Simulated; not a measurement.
## Transmission past a defect: W wire along [110], 4 atoms a period, Sn in place of one W

Aim: how much does this defect scatter, and at which energies?

Method: DFT PBE, plane waves, PAW; relaxation of a wire's period, in the first sound run; inputs show where later runs differ.

## 1. Set-up

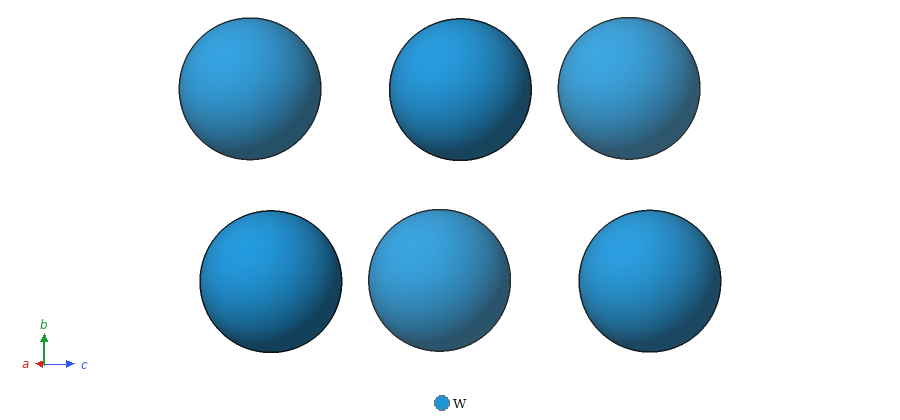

The starting structure, seen from the side, with the c axis across the page (tungsten blue). Some periodic images of atoms are drawn too.

The cell holds 4 atoms: 4 W. Cell: a = 8.385 Å, b = 9.042 Å, c = 4.483 Å, α = 90.0°, β = 90.0°, γ = 90.0°. Vacuum lies along a and b. The structure's axis is c.

## 2. The relaxed wire

Band widths follow the bond lengths, so the wire is relaxed first. The atoms and the third cell vector are free; the box across stays fixed as vacuum. A Fermi-Dirac smearing is set since the result may be a metal. The pressure printed is a third of the stress's trace over the whole box, vacuum included; only the stress along the axis is relaxed.

The input, input.yaml:

```yaml
crystal:
  lattice:
    - [8.385, 0.0, 0.0]
    - [0.0, 9.042, 0.0]
    - [0.0, 0.0, 4.4830569927]
  atoms:
    - { symbol: W, position: [0.405485987, 0.376023004, 0.0] }
    - { symbol: W, position: [0.594514013, 0.62392485, 0.0] }
    - { symbol: W, position: [0.405485987, 0.62392485, 0.5] }
    - { symbol: W, position: [0.594514013, 0.376023004, 0.5] }
kpoints:
  mp_grid: { grid: [1, 1, 18] }
scf:
  occupations: { method: fermi_dirac, width: 0.05 }
hamiltonian:
  xc: pbe
relax:
  cell: { fix: [a, b, alpha, beta, gamma] }
  max_steps: 60
```

Started as:

```
dft run input.yaml --threads 4 --pin off --max-ram 16384MiB --backend cpu --events-out ev --progress --plain --runs-dir out
```

Numbers of over 12 decimals in the logs are rounded to 6 here.

Log:

```text
Engine: dft, aarch64-unknown-linux-gnu
Pseudopotentials: kind: paw
Pseudopotential: W, paw, valence charge 14, recommended cutoff 420 eV (normal), W.paw
Functional definition: PBE
  parameter kappa = 0.804
  parameter beta = 0.066725
  exchange = pbe_x(kappa = kappa, mu = beta*pi^2/3)
  correlation = pbe_c(beta = beta)
Crystal: 4 atoms, lattice volume = 339.893 Å³
Basis set: ecut = 420 eV, 6625 PW (Γ), exchange–correlation on 120×128×60 points (8 copies of the dense FFT grid, shifted against one another)
Bands: 34, of which v1, the nominal top of the filled ones, is band 28 counted from 1 (27 counted from 0)
Symmetry: 8 space group operations
Space group: Pccm (ITA 49), of the structure as read, at distance tolerance 7.0e-5 Å
k-points: 10 of 18
Non-local potential: W, projectors of the file, l = 0: 3, l = 1: 2, l = 2: 2, l = 3: 1
PAW form: soft (Blöchl's): semilocal exchange-correlation on the pseudo side does not see the compensation charge
PAW one-centre angular grid: W, 590 points (default); XC on 64 Gauss nodes
Initial density: superposition of atomic densities (neutral atoms: chi_scale 0, normalization atom), corrected by the library's trained network
Initial wavefunctions: pseudopotential atomic-orbital guess
Functional: x = pbe(κ = 0.804, μ = 0.219515), c = pbe(β = 0.066725)
SCF iter   1: F=—  HF=-41523.280231 eV  |F-HF|=—  |Δ(HF+E_count)|=         —  Δρ=1.02e-2  dr2=2.18e-1  ethr=1.77e-3  ⟨swp⟩=6.3  Hψ=1350  notcnv=0
preconditioner: auto → LDOS  [metal: Δε(μ)=0.042 eV  Ē_g=2.590 eV  σ=0.050 eV  W_gap=0.20  n_scr=42 (ndim 8)  ℏωp=9.9 eV  f_vac=0.535  D(μ)=6.62/eV (n_scr^D=38)  β→1.0]
SCF iter   2: F=—  HF=-41523.286760 eV  |F-HF|=—  |Δ(HF+E_count)|=   6.53e-3  Δρ=2.47e-3  dr2=2.84e-2  ethr=3.89e-4  ⟨swp⟩=2.2  Hψ=602  notcnv=0
SCF iter   3: F=—  HF=-41523.288651 eV  |F-HF|=—  |Δ(HF+E_count)|=   1.89e-3  Δρ=1.46e-3  dr2=2.40e-2  ethr=5.07e-5  ⟨swp⟩=2.3  Hψ=619  notcnv=0
SCF iter   4: F=—  HF=-41523.285456 eV  |F-HF|=—  |Δ(HF+E_count)|=   3.20e-3  Δρ=2.74e-4  dr2=1.13e-3  ethr=4.28e-5  ⟨swp⟩=2.0  Hψ=513  notcnv=0
SCF iter   5: F=—  HF=-41523.285569 eV  |F-HF|=—  |Δ(HF+E_count)|=   1.12e-4  Δρ=1.31e-4  dr2=1.73e-4  ethr=2.02e-6  ⟨swp⟩=2.0  Hψ=464  notcnv=0
SCF iter   6: F=—  HF=-41523.285555 eV  |F-HF|=—  |Δ(HF+E_count)|=   1.33e-5  Δρ=4.24e-5  dr2=1.08e-5  ethr=3.08e-7  ⟨swp⟩=2.3  Hψ=596  notcnv=0
SCF iter   7: F=—  HF=-41523.285556 eV  |F-HF|=—  |Δ(HF+E_count)|=   8.81e-7  Δρ=1.86e-5  dr2=2.08e-6  ethr=1.93e-8  ⟨swp⟩=2.1  Hψ=585  notcnv=0
SCF iter   8: F=-41523.285557 eV  HF=-41523.285557 eV  |F-HF|=4.27e-8  |Δ(HF+E_count)|=   4.24e-7  Δρ=3.78e-6  dr2=6.56e-8  ethr=1.79e-10  ⟨swp⟩=3.7  Hψ=1493  notcnv=0
SCF 1 converged in 8 iterations: F = -41523.285557 eV  dr2 = 6.56e-8
  greatest PAW one-centre occupation: 1.000 electrons in one spin orbital (limit 2), on the W atom at site 3 (counted from 0), in its partial waves of l = 0
relax step   1: F+E_penalty+E_count = -41523.28555661 eV  Δ(F+E_penalty+E_count) = +0.000e0 eV  max|allowed force component| = 4.124e0 eV/Å  Δτ_max = 0.0000 Å  P = -8.190 GPa  Ω = 339.893 Å³  fix = [a, b, alpha, beta, gamma]  reactions: a -6.072, b -6.281 GPa  (8 SCF iters, dr2 threshold 1.00e-7 eV, accepted)
Crystal: 4 atoms, lattice volume = 332.242 Å³
Basis set: ecut = 420 eV, 6489 PW (Γ), exchange–correlation on 120×128×60 points (8 copies of the dense FFT grid, shifted against one another)
Initial density: handed on by an earlier stage of this run
Initial wavefunctions: those handed on with the density
SCF iter   1: F=—  HF=-41526.116903 eV  |F-HF|=—  |Δ(HF+E_count)|=         —  Δρ=1.88e-2  dr2=1.81e0  ethr=3.10e-3  ⟨swp⟩=10.3  Hψ=1740  notcnv=0
preconditioner: auto → LDOS  [metal: Δε(μ)=0.024 eV  Ē_g=3.466 eV  σ=0.050 eV  W_gap=0.12  n_scr=42 (ndim 8)  ℏωp=10.0 eV  f_vac=0.581  D(μ)=10.37/eV (n_scr^D=78)  β→1.0]
SCF iter   2: F=—  HF=-41526.055811 eV  |F-HF|=—  |Δ(HF+E_count)|=   6.11e-2  Δρ=1.22e-2  dr2=1.55e0  ethr=3.10e-3  ⟨swp⟩=4.5  Hψ=900  notcnv=0
SCF iter   3: F=—  HF=-41525.768689 eV  |F-HF|=—  |Δ(HF+E_count)|=   2.87e-1  Δρ=2.18e-3  dr2=3.31e-2  ethr=2.77e-3  ⟨swp⟩=3.1  Hψ=678  notcnv=0
SCF iter   4: F=—  HF=-41525.764935 eV  |F-HF|=—  |Δ(HF+E_count)|=   3.75e-3  Δρ=6.12e-4  dr2=2.43e-3  ethr=5.91e-5  ⟨swp⟩=2.4  Hψ=626  notcnv=0
SCF iter   5: F=—  HF=-41525.765757 eV  |F-HF|=—  |Δ(HF+E_count)|=   8.21e-4  Δρ=2.45e-4  dr2=4.69e-4  ethr=4.34e-6  ⟨swp⟩=2.0  Hψ=497  notcnv=0
SCF iter   6: F=—  HF=-41525.765819 eV  |F-HF|=—  |Δ(HF+E_count)|=   6.25e-5  Δρ=1.05e-4  dr2=7.82e-5  ethr=8.38e-7  ⟨swp⟩=2.1  Hψ=499  notcnv=0
SCF iter   7: F=—  HF=-41525.765818 eV  |F-HF|=—  |Δ(HF+E_count)|=   1.14e-6  Δρ=2.39e-5  dr2=2.79e-6  ethr=1.40e-7  ⟨swp⟩=2.1  Hψ=476  notcnv=0
SCF iter   8: F=-41525.765820 eV  HF=-41525.765820 eV  |F-HF|=1.90e-7  |Δ(HF+E_count)|=   1.74e-6  Δρ=6.20e-6  dr2=2.44e-7  ethr=7.14e-10  ⟨swp⟩=6.0  Hψ=1371  notcnv=0
SCF 2 converged in 8 iterations: F = -41525.765820 eV  dr2 = 2.44e-7
relax step   2: F+E_penalty+E_count = -41525.76581985 eV  Δ(F+E_penalty+E_count) = -2.480e0 eV  max|allowed force component| = 1.602e0 eV/Å  Δτ_max = 0.1950 Å  P = -0.526 GPa  Ω = 332.242 Å³  energy of the carried Pulay correction = +4.442e-4 eV  fix = [a, b, alpha, beta, gamma]  reactions: a +1.937, b -1.388 GPa  (8 SCF iters, dr2 threshold 4.00e-7 eV, accepted)
Crystal: 4 atoms, lattice volume = 315.669 Å³
Basis set: ecut = 420 eV, 6143 PW (Γ), exchange–correlation on 120×128×60 points (8 copies of the dense FFT grid, shifted against one another)
iter 1 solved again at ethr=9.52e-4 eV; its pass at ethr=3.10e-3 eV (dr2=5.33e-1 eV) is discarded
SCF iter   1: F=—  HF=-41526.607321 eV  |F-HF|=—  |Δ(HF+E_count)|=         —  Δρ=1.22e-2  dr2=5.43e-1  ethr=9.52e-4  ⟨swp⟩=1.0  Hψ=2170  notcnv=0
preconditioner: auto → LDOS  [metal: Δε(μ)=0.005 eV  Ē_g=3.563 eV  σ=0.050 eV  W_gap=0.02  n_scr=42 (ndim 8)  ℏωp=10.2 eV  f_vac=0.570  D(μ)=8.25/eV (n_scr^D=52)  β→1.0]
SCF iter   2: F=—  HF=-41526.599618 eV  |F-HF|=—  |Δ(HF+E_count)|=   7.70e-3  Δρ=6.76e-3  dr2=4.47e-1  ethr=9.52e-4  ⟨swp⟩=3.3  Hψ=762  notcnv=0
SCF iter   3: F=—  HF=-41526.523261 eV  |F-HF|=—  |Δ(HF+E_count)|=   7.64e-2  Δρ=1.66e-3  dr2=1.84e-2  ethr=7.99e-4  ⟨swp⟩=2.4  Hψ=589  notcnv=0
SCF iter   4: F=—  HF=-41526.520775 eV  |F-HF|=—  |Δ(HF+E_count)|=   2.49e-3  Δρ=3.62e-4  dr2=4.50e-4  ethr=3.29e-5  ⟨swp⟩=2.3  Hψ=568  notcnv=0
SCF iter   5: F=—  HF=-41526.520951 eV  |F-HF|=—  |Δ(HF+E_count)|=   1.76e-4  Δρ=1.00e-4  dr2=6.87e-5  ethr=8.03e-7  ⟨swp⟩=2.1  Hψ=533  notcnv=0
SCF iter   6: F=—  HF=-41526.520997 eV  |F-HF|=—  |Δ(HF+E_count)|=   4.58e-5  Δρ=4.02e-5  dr2=9.40e-6  ethr=1.23e-7  ⟨swp⟩=2.8  Hψ=644  notcnv=0
SCF iter   7: F=—  HF=-41526.520996 eV  |F-HF|=—  |Δ(HF+E_count)|=   1.02e-6  Δρ=1.19e-5  dr2=8.03e-7  ethr=1.68e-8  ⟨swp⟩=2.0  Hψ=576  notcnv=0
SCF iter   8: F=-41526.520997 eV  HF=-41526.520997 eV  |F-HF|=5.70e-8  |Δ(HF+E_count)|=   6.98e-7  Δρ=3.43e-6  dr2=6.12e-8  ethr=7.14e-10  ⟨swp⟩=5.2  Hψ=1235  notcnv=0
SCF 3 converged in 8 iterations: F = -41526.520997 eV  dr2 = 6.12e-8
relax step   3: F+E_penalty+E_count = -41526.52099676 eV  Δ(F+E_penalty+E_count) = -7.552e-1 eV  max|allowed force component| = 7.444e-1 eV/Å  Δτ_max = 0.1208 Å  P = +0.096 GPa  Ω = 315.669 Å³  energy of the carried Pulay correction = +1.467e-3 eV  fix = [a, b, alpha, beta, gamma]  reactions: a +1.273, b -0.801 GPa  (8 SCF iters, dr2 threshold 4.00e-7 eV, accepted)
[... from here on, the SCF cycles and remarks between the steps are left out ...]
relax step   4: F+E_penalty+E_count = -41526.71444831 eV  Δ(F+E_penalty+E_count) = -1.935e-1 eV  max|allowed force component| = 6.978e-1 eV/Å  Δτ_max = 0.1072 Å  P = +1.627 GPa  Ω = 307.327 Å³  energy of the carried Pulay correction = +2.017e-3 eV  fix = [a, b, alpha, beta, gamma]  reactions: a +1.386, b +0.510 GPa  (8 SCF iters, dr2 threshold 4.00e-7 eV, accepted)
relax step   5: F+E_penalty+E_count = -41526.80861278 eV  Δ(F+E_penalty+E_count) = -9.416e-2 eV  max|allowed force component| = 2.076e-1 eV/Å  Δτ_max = 0.0390 Å  P = +0.400 GPa  Ω = 312.189 Å³  energy of the carried Pulay correction = +1.694e-3 eV  fix = [a, b, alpha, beta, gamma]  reactions: a -0.195, b -0.010 GPa  (7 SCF iters, dr2 threshold 4.00e-7 eV, accepted)
relax step   6: F+E_penalty+E_count = -41526.86143143 eV  Δ(F+E_penalty+E_count) = -5.282e-2 eV  max|allowed force component| = 3.198e-1 eV/Å  Δτ_max = 0.0301 Å  P = +0.314 GPa  Ω = 323.040 Å³  energy of the carried Pulay correction = +1.002e-3 eV  fix = [a, b, alpha, beta, gamma]  reactions: a +0.152, b +0.662 GPa  (7 SCF iters, dr2 threshold 4.00e-7 eV, accepted)
relax step   7: F+E_penalty+E_count = -41526.85453507 eV  Δ(F+E_penalty+E_count) = +6.896e-3 eV  max|allowed force component| = 4.612e-1 eV/Å  Δτ_max = 0.0372 Å  P = -0.474 GPa  Ω = 324.753 Å³  energy of the carried Pulay correction = +8.958e-4 eV  fix = [a, b, alpha, beta, gamma]  (7 SCF iters, dr2 threshold 4.00e-7 eV, rejected (line search))
relax step   8: F+E_penalty+E_count = -41526.87189638 eV  Δ(F+E_penalty+E_count) = -1.046e-2 eV  max|allowed force component| = 1.720e-2 eV/Å  Δτ_max = 0.0186 Å  P = +0.138 GPa  Ω = 321.999 Å³  energy of the carried Pulay correction = +1.066e-3 eV  fix = [a, b, alpha, beta, gamma]  reactions: a +0.168, b +0.142 GPa  (9 SCF iters, accepted)
relax step   9: F+E_penalty+E_count = -41526.87206234 eV  Δ(F+E_penalty+E_count) = -1.660e-4 eV  max|allowed force component| = 1.131e-2 eV/Å  Δτ_max = 0.0016 Å  P = +0.084 GPa  Ω = 322.906 Å³  energy of the carried Pulay correction = +1.010e-3 eV  fix = [a, b, alpha, beta, gamma]  reactions: a +0.180, b +0.140 GPa  (6 SCF iters, dr2 threshold 2.80e-8 eV, accepted)
relax step  10: F+E_penalty+E_count = -41526.87212857 eV  Δ(F+E_penalty+E_count) = -6.623e-5 eV  max|allowed force component| = 1.162e-3 eV/Å  Δτ_max = 0.0002 Å  P = +0.117 GPa  Ω = 322.648 Å³  energy of the carried Pulay correction = +1.026e-3 eV  fix = [a, b, alpha, beta, gamma]  reactions: a +0.196, b +0.156 GPa  (5 SCF iters, dr2 threshold 1.13e-8 eV, accepted)
Initial wavefunctions: pseudopotential atomic-orbital guess (no wavefunctions were taken with the density)
iter 1 solved again at ethr=1.68e-7 eV; its pass at ethr=3.10e-3 eV (dr2=9.39e-5 eV) is discarded
SCF iter   1: F=—  HF=-41526.871032 eV  |F-HF|=—  |Δ(HF+E_count)|=         —  Δρ=6.70e-5  dr2=1.94e-6  ethr=1.68e-7  ⟨swp⟩=4.1  Hψ=2452  notcnv=0
preconditioner: auto → LDOS  [metal: Δε(μ)=0.071 eV  Ē_g=3.650 eV  σ=0.050 eV  W_gap=0.32  n_scr=42 (ndim 8)  ℏωp=10.1 eV  f_vac=0.568  D(μ)=4.08/eV (n_scr^D=14)  β→1.0]
SCF iter   2: F=—  HF=-41526.871018 eV  |F-HF|=—  |Δ(HF+E_count)|=   1.42e-5  Δρ=6.72e-6  dr2=6.37e-8  ethr=3.46e-9  ⟨swp⟩=2.3  Hψ=637  notcnv=0
SCF iter   3: F=—  HF=-41526.871018 eV  |F-HF|=—  |Δ(HF+E_count)|=   2.03e-8  Δρ=1.90e-6  dr2=1.59e-8  ethr=1.14e-10  ⟨swp⟩=2.3  Hψ=650  notcnv=0
SCF iter   4: F=—  HF=-41526.871018 eV  |F-HF|=—  |Δ(HF+E_count)|=   4.47e-9  Δρ=3.18e-7  dr2=4.64e-10  ethr=2.84e-11  ⟨swp⟩=3.0  Hψ=752  notcnv=0
SCF iter   5: F=—  HF=-41526.871018 eV  |F-HF|=—  |Δ(HF+E_count)|=  2.18e-11  Δρ=1.95e-7  dr2=4.65e-10  ethr=1.00e-12  ⟨swp⟩=6.1  Hψ=1461  notcnv=0
SCF iter   6: F=-41526.871018 eV  HF=-41526.871018 eV  |F-HF|=2.18e-11  |Δ(HF+E_count)|=  1.02e-10  Δρ=4.77e-8  dr2=1.73e-11  ethr=1.00e-12  ⟨swp⟩=4.0  Hψ=1445  notcnv=0
SCF 11 converged in 6 iterations: F = -41526.871018 eV  dr2 = 1.73e-11
relax step  11: F+E_penalty+E_count = -41526.87101822 eV  Δ(F+E_penalty+E_count) = +1.110e-3 eV  max|allowed force component| = 7.485e-4 eV/Å  Δτ_max = 0.0000 Å  P = +0.119 GPa  Ω = 322.648 Å³  fix = [a, b, alpha, beta, gamma]  reactions: a +0.199, b +0.159 GPa  stress off target by 2.03e-3 GPa on what of the cell is left free  SCF on the basis re-selected at this cell (its energy is not comparable with the rows above)  (6 SCF iters)
basis re-selected at this cell: Δ(F+E_penalty+E_count) = +1.110e-3 eV, ΔP = +0.002 GPa vs the last step (what re-selecting the basis moved, of the pressure what is left beyond the Pulay correction that the steps carried, after the strain that the cell walked since its last selection, with what the two solves' SCF thresholds leave and, on support functions, any second-order correction that the steps lacked; it is no m [...]
SCF converged after 6 iterations
Free energy (F): -41526.871018 eV
Harris-Foulkes:  -41526.871018 eV  (|F-HF|=2.18e-11)
Internal energy: -41526.836213 eV  (E = F + TS)
E sigma→0 (E₀):  -41526.853616 eV
Entropy (-TS):   -0.034805 eV (-8.701 meV/atom)
Fermi energy:    1.808005 eV
--- Per-component energies (eV) ---
  E_band       = -1481.308700
  E_kinetic    = 1786.474262
  E_local      = -14465.246764  (includes V_loc(G=0)·N_el)
  E_nonlocal   = 18.816751
  E_hartree    = 6308.970606
  E_xc         = -1054.257214
  E_vxc        = -937.166133  (∫ρ·V_xc dr)
  E_paw        = -34252.860655  (= ΣΔE_a)
  E_vpaw       = -502.127278  (= ΣTr[D̂ρ^β])
  E_aug_tail   = -0.000239  (compensation charges beyond the density's cutoff)
  E_ewald      = 131.267039
  E_smearing   = -0.034805  (= −TS)
  E_closure    = -0.000000  (closes the sum)
  Σ components = -41526.871018   (vs F -41526.871018, Δ=0.00e0)
--- Forces (eV/Å), atoms counted from 1 ---
  atom   1  W      0.00018940     0.00074848     0.00000000
  atom   2  W     -0.00018940    -0.00074848     0.00000000
  atom   3  W      0.00018940    -0.00074848     0.00000000
  atom   4  W     -0.00018940     0.00074848     0.00000000
  max |Σ_I F_I| component: 1.08e-19 eV/Å
--- Stress (GPa, compression-positive) ---
        0.198937       0.000000       0.000000
        0.000000       0.158876       0.000000
        0.000000       0.000000      -0.002031
  P = ⅓ Tr σ = 0.1186 GPa (1.186 kbar)
--- Relaxed structure (10 steps of the walk, 9 accepted, 1 SCFs on fresh bases) ---
  F+E_penalty+E_count = -41526.87101822 eV   max|allowed force component| = 7.485e-4 eV/Å   (the final SCF, on the basis selected at the relaxed cell)
  cell:  # Å, volume = 322.6482 Å³
    - [8.385, 0.0, 0.0]
    - [0.0, 9.042, 0.0]
    - [0.0, 0.0, 4.255608]
  atoms:
    - { symbol: W, position: [0.403011, 0.409897, 0.0] }
    - { symbol: W, position: [0.596989, 0.590051, 0.0] }
    - { symbol: W, position: [0.403011, 0.590051, 0.500000] }
    - { symbol: W, position: [0.596989, 0.409897, 0.500000] }
```

Elapsed: 22 s, on 4 threads of Arm Neoverse V1, shared host; peak memory 0.65 GiB.

Step by step:

| step | energy less that of the first step (eV) | largest force component (eV/Å) | pressure (GPa) | volume (Å³) |
| --- | --- | --- | --- | --- |
| 1 | 0.0000 | 4.1240 | -8.19 | 339.89 |
| 2 | -2.4803 | 1.6020 | -0.53 | 332.24 |
| 3 | -3.2354 | 0.7444 | 0.10 | 315.67 |
| 4 | -3.4289 | 0.6978 | 1.63 | 307.33 |
| 5 | -3.5231 | 0.2076 | 0.40 | 312.19 |
| 6 | -3.5759 | 0.3198 | 0.31 | 323.04 |
| 7 | -3.5690 | 0.4612 | -0.47 | 324.75 |
| 8 | -3.5863 | 0.0172 | 0.14 | 322.00 |
| 9 | -3.5865 | 0.0113 | 0.08 | 322.91 |
| 10 | -3.5866 | 0.0012 | 0.12 | 322.65 |
| 11* | -3.5855 | 0.0007 | 0.12 | 322.65 |

Relaxation steps marked * repeat the geometry before them on a plane-wave basis chosen anew for their cell, so energy and pressure can jump there. Relaxation step 7 was tried and not accepted.

The run keeps the 8 symmetry operations that it works with, so distortions that break them were not tested.

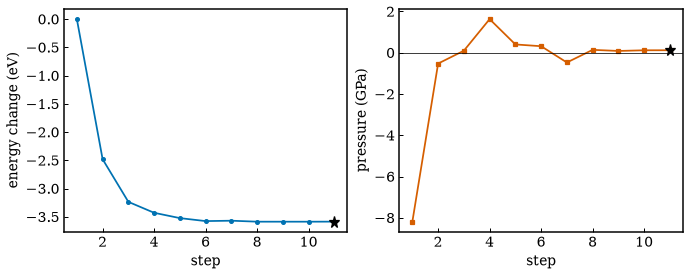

Energy and pressure along the relaxation. Stars mark steps on a basis chosen anew.

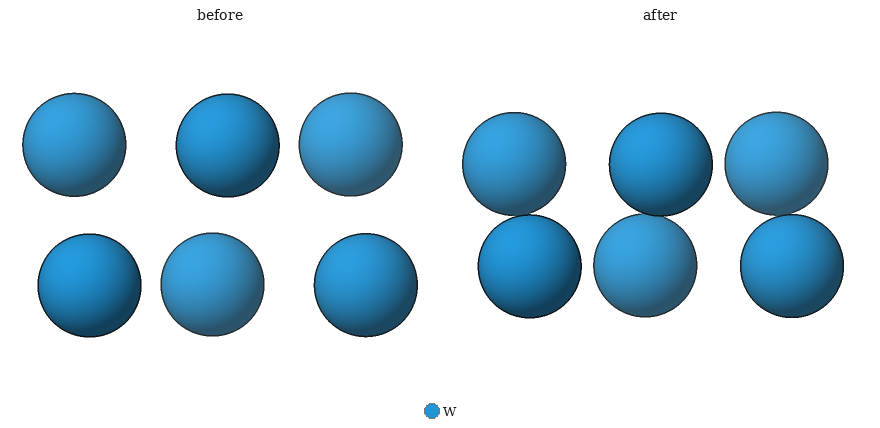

The structure before and after the relaxation, drawn at the same scale.

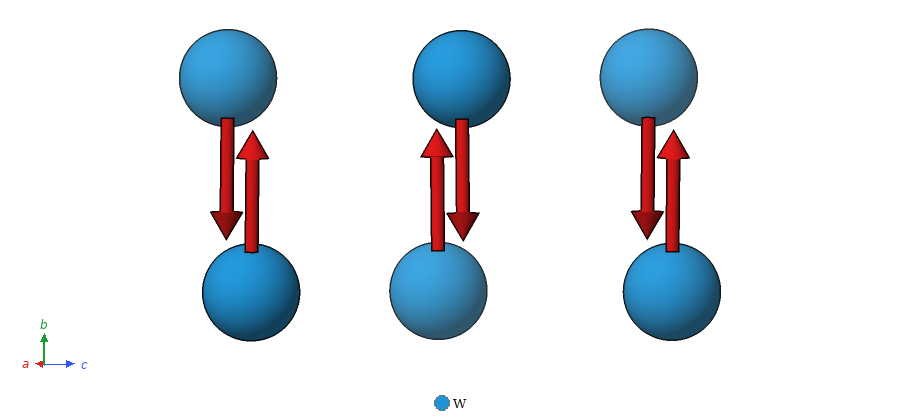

Displacements in the relaxation, exaggerated, measured against the changing cell; the longest in the cell stands for 0.31 Å. Some periodic images of atoms are drawn too.

| cell as run | before | after | change |
| --- | --- | --- | --- |
| c (Å) | 4.483 | 4.256 | -5.1 % |

The atoms that moved most (Å, along periodic axes as changes of fractional coordinates times the final cell, across vacuum about the mean position):

| atom | dx | dy | dz | length |
| --- | --- | --- | --- | --- |
| W1 | -0.021 | 0.306 | 0.000 | 0.307 |
| W2 | 0.021 | -0.306 | 0.000 | 0.307 |
| W3 | -0.021 | -0.306 | 0.000 | 0.307 |
| W4 | 0.021 | 0.306 | 0.000 | 0.307 |

Final coordinates:

```cif
data_structure
_symmetry_space_group_name_H-M 'P 1'
_symmetry_Int_Tables_number 1
_cell_length_a 8.3850
_cell_length_b 9.0420
_cell_length_c 4.2556
_cell_angle_alpha 90.000
_cell_angle_beta 90.000
_cell_angle_gamma 90.000
_cell_volume 322.65
loop_
_atom_site_label
_atom_site_type_symbol
_atom_site_fract_x
_atom_site_fract_y
_atom_site_fract_z
_atom_site_occupancy
W1 W 0.40301 0.40990 0.00000 1
W2 W 0.59699 0.59005 0.00000 1
W3 W 0.40301 0.59005 0.50000 1
W4 W 0.59699 0.40990 0.50000 1
```

Numbers from this step:

- energy at zero smearing: -41526.8536 eV
- cell length along the wire: 4.256 Å

The cell's length comes to 4.256 Å with spin left out.

(Part 1 of 4 ends here.)

[Logs are printed without paths, hosts, clocks, repeated set-up lines and the standing remarks that a program may print on its own settings, such as how far it seeks lower states.]

[Hosts, paths, dates, database ids (printed as entryN), source tags and the programs' standing remarks are cut or masked in the printed files.]
